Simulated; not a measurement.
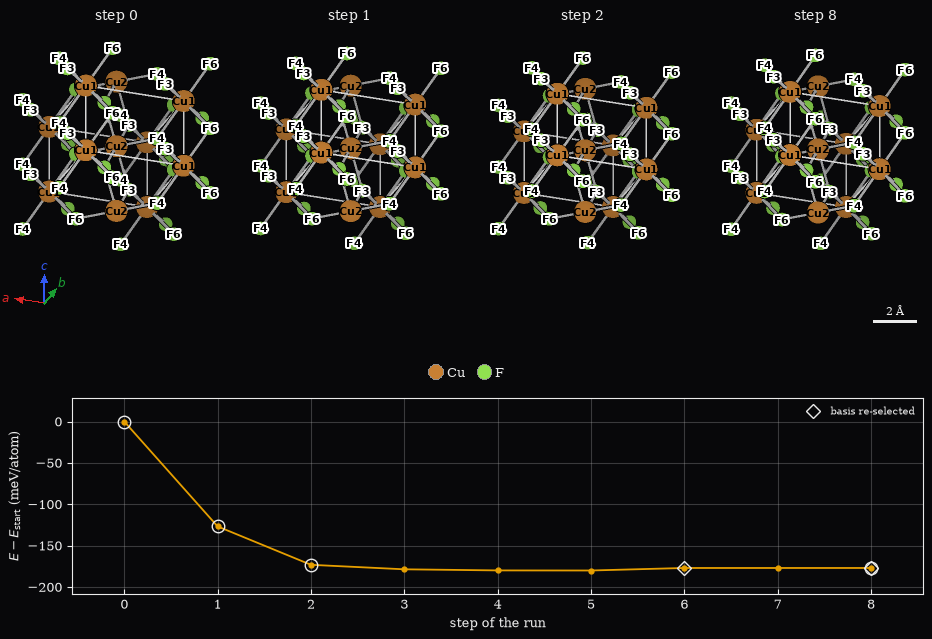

Frames of a relaxation of crystalline CuF2 (a generated structure, set up in P4_2/mnm), marked on the history of the run. A ball-and-stick model of the cell of the calculation, seen from a free direction.

All numbers below come from an electronic-structure code, DFT, PAW plane waves, r2SCAN.

The input:
```yaml
crystal:
  lattice:
    - [4.927331, 0.0, 0.0]
    - [0.0, 4.927331, 0.0]
    - [0.0, 0.0, 3.36449397]
  atoms:
    - { symbol: Cu, position: [0.0, 0.0, 0.0], spin: 0.8 }
    - { symbol: Cu, position: [0.5, 0.5, 0.5], spin: 0.8 }
    - { symbol: F, position: [0.302, 0.302, 0.0] }
    - { symbol: F, position: [0.198, 0.802, 0.5] }
    - { symbol: F, position: [0.698, 0.698, 0.0] }
    - { symbol: F, position: [0.802, 0.198, 0.5] }
kpoints:
  mp_grid: { grid: [4, 4, 5], shift: [0, 0, 0] }
magnetization:
  spin_polarized: true
scf:
  occupations: { method: methfessel_paxton, width: 0.025 }
hamiltonian:
  pseudopotentials: { kind: paw }
  xc: r2scan
basis:
  ecutwfc: 500
output:
  forces: true
  stress: true
  eigenvalues: true
relax:
  max_steps: 40
  cell: {}
```

Launched with:
```bash
dft run input.yaml --threads 1 --pin off --max-ram 2560MiB --backend cpu --events-out ev --progress --plain --runs-dir out
```

**What happens along the run?**

The largest moves relative to the cell, 0.052 Å, are those of F3, F4, F5 and F6. F5 goes along [1 1 0]. Cu stays in place. The volume changes by −18.1 %, with a = b 4.927 → 4.512 Å (−8.4 %), c 3.364 → 3.286 Å (−2.3 %). Some distances before and after: Cu1–F3 2.104 → 1.875 Å, Cu1–F4 2.176 → 2.105 Å. The space group stays P4_2/mnm (No. 136). The energy falls by 177 meV per atom in 6 accepted moves (8 points after the start). Largest force component: 0.29 eV/Å at the start, 0.00018 eV/Å at the end. Pressure: −16.12 GPa at the start and 0.00 GPa at the end. At 2 points the geometry stayed and the basis and grid were re-selected for the new cell (energy shift of 3.0 meV per atom at most each time). The run may lie on a higher electronic state than the lowest, so the end point isn't shown to be the ground-state structure. The run took 5.4 min on 1 thread of Arm Neoverse V2, on a shared host, peak memory 0.71 GiB. From step 0 to 1: volume −10.7 %, energy −127 meV per atom. From step 1 to 2: F atoms move most (0.06 Å), volume −11.6 %, energy −46.4 meV per atom. From step 2 to 8: volume +3.8 %, energy −3.8 meV per atom.
